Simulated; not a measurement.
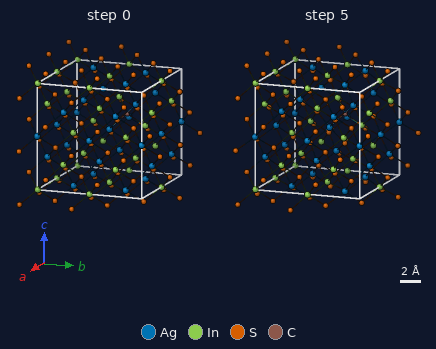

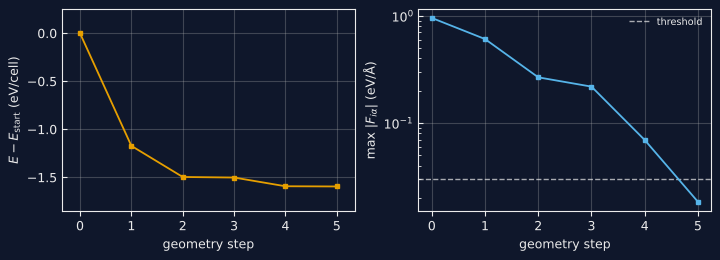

First and last geometry of a relaxation of a defect cell of composition Ag$_{16}$In$_{16}$S$_{32}$C, with the history of the run. A ball-and-stick model of the cell of the calculation (origin shifted), seen slightly off an axis.

Method: DFT, PBEsol, PAW, plane waves. (plane-wave cutoff 420 eV; k-point mesh 1 × 1 × 1; mesh shifted by (0.25, 0.25, 0.25); no spin polarisation; atoms relaxed in a fixed cell; force threshold 0.03 eV/Å; at most 80 steps)

Q: Did the run converge, and what did it change?

A: It converged. The energy falls by 1.594 eV per cell of the calculation in 5 geometry steps. The largest force component goes from 0.96 to 0.018 eV/Å. The largest move is that of an Ag atom, 0.36 Å along [−2 1 1]. By element the largest moves are Ag 0.36 Å, S 0.32 Å, In 0.27 Å, C 0.04 Å. The cell stays as it was. Among the contacts that change: Ag–C 2.511 → 2.150 Å, Ag–C 2.492 → 2.155 Å, C–In 2.507 → 2.284 Å, C–In 2.481 → 2.282 Å. Among the angles between lasting bonds that change: Ag–S–In 111.1° → 89.1°, Ag–S–In 109.2° → 88.9°, Ag–S–Ag 107.3° → 91.8°. Cost: 12 s on 1 × NVIDIA GB300 Max-Q with 8 threads of Arm Neoverse-V2, peak memory 2.3 GiB.

```json
{"step": "0", "E − E(0), meV/atom": "0.00", "largest force component, eV/Å": "0.9557"}
{"step": "1", "E − E(0), meV/atom": "-18.03", "largest force component, eV/Å": "0.6074"}
{"step": "2", "E − E(0), meV/atom": "-23.01", "largest force component, eV/Å": "0.2668"}
{"step": "3", "E − E(0), meV/atom": "-23.10", "largest force component, eV/Å": "0.2185"}
{"step": "4", "E − E(0), meV/atom": "-24.50", "largest force component, eV/Å": "0.0694"}
{"step": "5", "E − E(0), meV/atom": "-24.53", "largest force component, eV/Å": "0.0184"}
```
